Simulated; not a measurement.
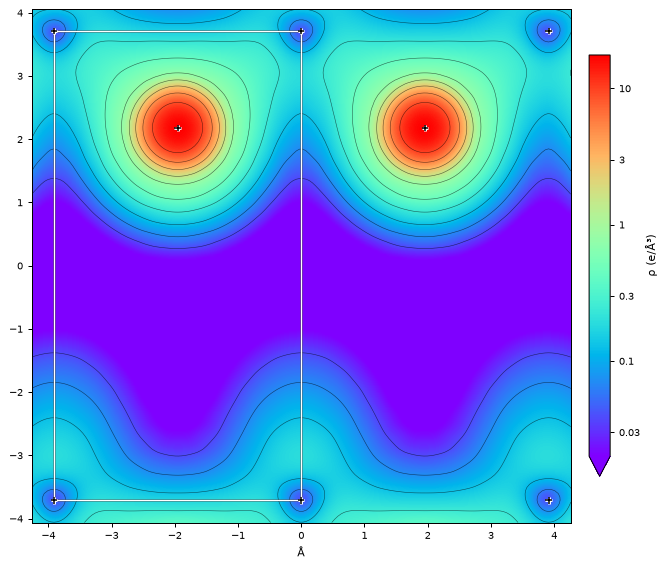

The valence electron density on a plane through atoms (crosses mark nuclei in the plane).

Theory: DFT HSE06, scalar-relativistic, plane waves, PAW.

Candidates:
A. RbAu, a = 4.19 Å, b = 4.19 Å, c = 4.19 Å, α = 90.00°, β = 90.00°, γ = 90.00°. Space group Pm-3m; a structure generated by program, which may or may not match a known phase.
B. BeTe, a = 3.91 Å, b = 3.91 Å, c = 7.43 Å, α = 90.00°, β = 90.00°, γ = 90.00°. Space group P4/nmm; a structure generated by program, which may or may not match a known phase.

> Which candidate gave the map?

Candidate B: BeTe on the (100) plane of the conventional cell, which holds Be and Te. Be–Te (2.48 Å): ρ at the midpoint is about 0.45 e/Å³.

Of two timed runs behind this (HSE06 single point), the shorter took 14 min of wall time and the longer 15 min, on one thread of Arm Neoverse N1 or Intel Xeon 6975P-C (Granite Rapids). Shared hosts; development build.
